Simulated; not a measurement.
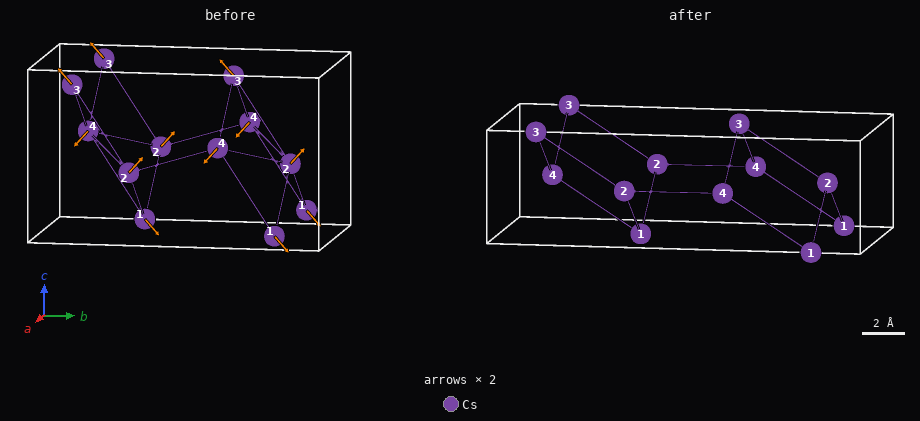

The structure of solid Cs (built on the alpha-gallium_64 type) before (left) and after (right) a relaxation, at one scale. The orange arrows give the displacements (the part carried along by the change of the cell is left out), 2 times their true length.

A ball-and-stick model of the conventional cell (2 times the calculation's cell), seen slightly off an axis. Lengths and directions refer to the drawn axes.

Case: alpha-gallium type (Cmce, No. 64).

The calculation used DFT PBEsol, scalar-relativistic, plane waves, PAW.

The input:
```yaml
crystal:
  lattice:
    - [4.2437173132, -7.1923138573, 0.0]
    - [4.2437173132, 7.1923138573, 0.0]
    - [0.0, 0.0, 8.4987243615]
  atoms:
    - { symbol: Cs, position: [0.1525, 0.8475, 0.0785] }
    - { symbol: Cs, position: [0.6525, 0.3475, 0.4215] }
    - { symbol: Cs, position: [0.8475, 0.1525, 0.9215] }
    - { symbol: Cs, position: [0.3475, 0.6525, 0.5785] }
basis:
  ecutwfc: 420
kpoints:
  mp_grid: { grid: [6, 6, 6] }
hamiltonian:
  xc: pbesol
scf:
  occupations: { method: gaussian, width: 0.1 }
output:
  forces: true
  stress: true
  eigenvalues: true
relax:
  adjacent_minimum: "off"
  f_tol: 0.01
  max_steps: 80
  cell: { stress_tol: 0.05 }
```

> Summarise the run.

The energy falls by 102 meV per atom in 19 accepted moves (21 points after the start). The largest force component goes from 0.014 to 0.0015 eV/Å. Pressure: 0.01 GPa at the start and −0.01 GPa at the end. The SCF was repeated twice at an unchanged geometry on a basis and grid sized afresh for the cell, which shifted the energy by 2.8 meV per atom at most. The largest moves relative to the cell, 0.57 Å, are those of Cs1, Cs2, Cs3 and Cs4. Cs1 goes roughly along [0 1 −3]. The volume changes by −13.4 %, with a 8.487 → 8.750 Å (+3.1 %), b 14.385 → 18.456 Å (+28.3 %), c 8.499 → 5.563 Å (−34.5 %). Some distances before and after: Cs1–Cs2 7.013 → 5.195 Å, Cs1–Cs3 5.259 → 6.177 Å, Cs1–Cs3 (another image) 4.586 → 4.868 Å, Cs1–Cs4 5.092 → 5.172 Å. New near contacts form: Cs1–Cs2 (7.01 → 5.19 Å), Cs3–Cs4 (7.01 → 5.19 Å). Bond angles that change, for instance: Cs4–Cs1–Cs4 113.1° → 65.1°, Cs3–Cs1–Cs4 106.5° → 147.2°, Cs2–Cs1–Cs4 118.2° → 106.7°. The space group, which depends on the tolerance, stays Cmce (No. 64).

Cost: the PBEsol cell relaxation behind this (4 atoms in its input) needed 19 min (wall time) on one thread (processor not recorded). The program was a development build.
